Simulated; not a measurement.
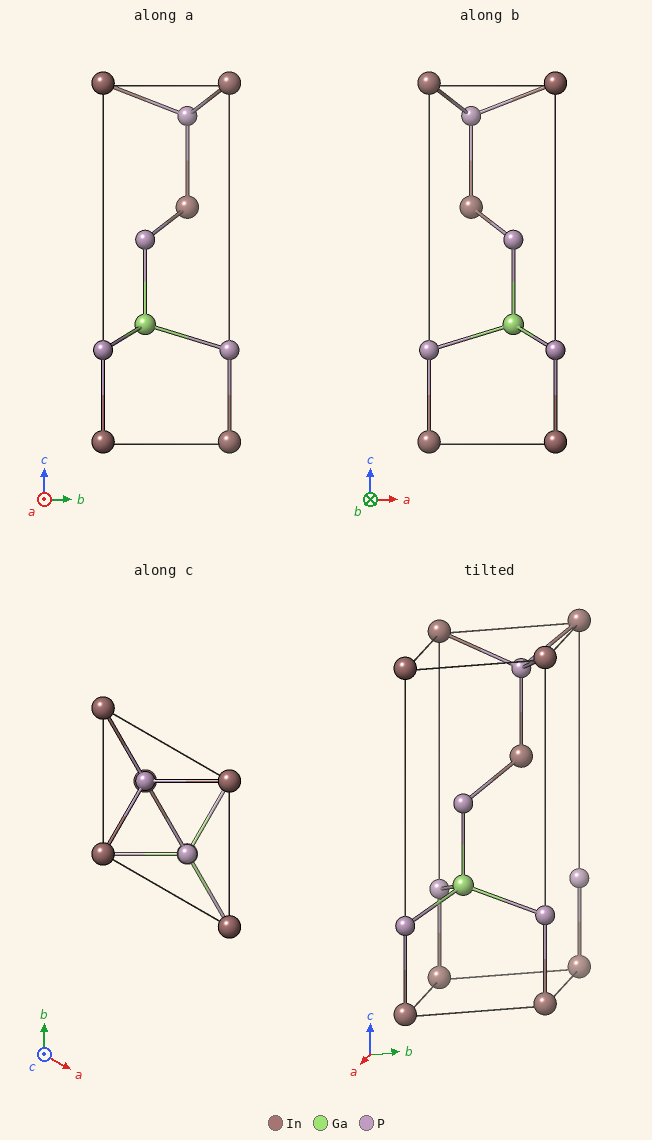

A ball-and-stick rendering, viewed along the a axis, along the b axis, along the c axis and slightly off an axis. Thin lines show the conventional unit cell, with boundary atoms drawn in all their periodic places.

Lattice parameters: a = 4.107 Å, b = 4.107 Å, c = 10.098 Å, α = 90.00°, β = 90.00°, γ = 120.00°. Put a along x and b in the xy plane.

Question: Transcribe the picture into a POSCAR file, with free fractional coordinates to two decimals.

Answer:
```
In Ga P
1.0
     4.107    0.000    0.000
    -2.054    3.557    0.000
     0.000    0.000   10.098
In Ga P
2 1 3
Direct
  0.00 0.00 0.01
  0.3333 0.6667 0.66
  0.6667 0.3333 0.33
  0.00 0.00 0.26
  0.6667 0.3333 0.57
  0.3333 0.6667 0.92
```

Source of the structure: a structure type filled with these elements by a generator (whether the compound takes this form wasn't checked). Earlier steps of the study may have refined or changed the cell and positions. It was run through an electronic-structure code as a DFT input.

The PBE single point behind this (12 atoms in its input) took 16 s (wall time) on one thread of Arm Neoverse V2, with a peak memory of 0.52 GiB. The host was shared with other jobs. The program was a development build.
